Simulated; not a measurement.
## Electronic structure of H4NF in real space

```
H N F
1.0
     4.43600    0.00000    0.00000
    -2.21800    3.84169    0.00000
     0.00000    0.00000    7.15800
H N F
8 2 2
Direct
  0.33333 0.66667 0.22730
  0.66667 0.33333 0.72730
  0.46231 0.53769 0.42309
  0.92462 0.46231 0.92309
  0.46231 0.92462 0.42309
  0.53769 0.46231 0.92309
  0.07538 0.53769 0.42309
  0.53769 0.07538 0.92309
  0.33333 0.66667 0.37432
  0.66667 0.33333 0.87432
  0.33333 0.66667 0.99761
  0.66667 0.33333 0.49761
```

Space group P6₃mc; not relaxed (largest force 0.4 eV/Å).

Theory: DFT, r2SCAN, plane-wave PAW, default files, scalar-relativistic.

The density is the valence pseudo-density of a PAW calculation; it isn't the true density close to the nuclei.

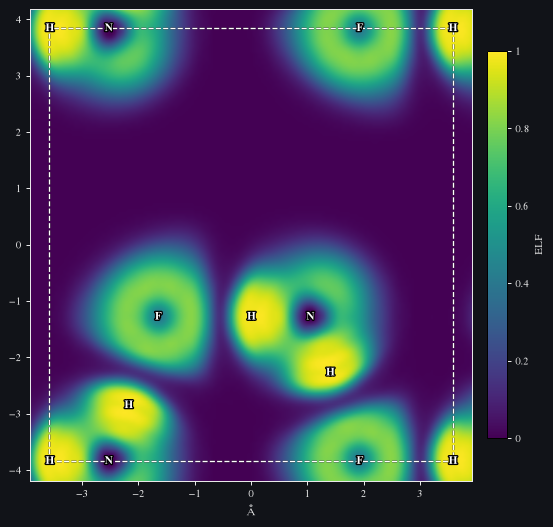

Figure 1. Electron localisation function on the (110) plane of the conventional cell.

What do the fields say about this system?

- The section cuts through H, N and F sites.
- N–H (1.05 Å): the ELF climbs to about 1 towards the hydrogen, as it does in any bond to H; an ordinary covalent bond to hydrogen.
- F–H (1.64 Å): the ELF climbs to about 0.95 towards the hydrogen.

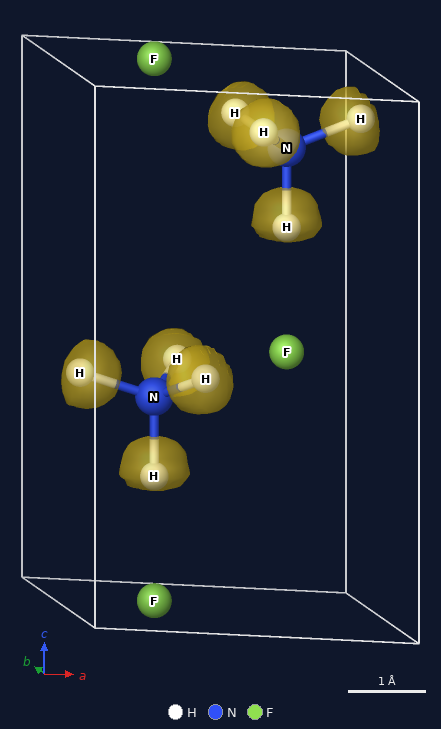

Figure 2. Isosurface of the ELF at 0.9 (yellow), seen slightly off an axis. Only the valence region is drawn (cores and ρ < 0.01 e/Å³ removed). Sticks mark near contacts.

Describe the localisation domains.

The ELF exceeds this value in eight regions around hydrogen nuclei, counted in one cell of 12 atoms. Regions shared between cells count once.

Metal or insulator at this level of theory?

It is gapped, with a Kohn–Sham gap of 6.6 eV at the computed k-points, an upper bound to the gap of this method.

Run time: the run behind this (12 atoms in its input) took 14 s of wall time on one thread (processor not recorded). Command: `dft run input.yaml --threads 1 --pin off --max-ram 2560MiB --backend cpu --events-out ev --progress --plain --runs-dir out`. The program was a development build.
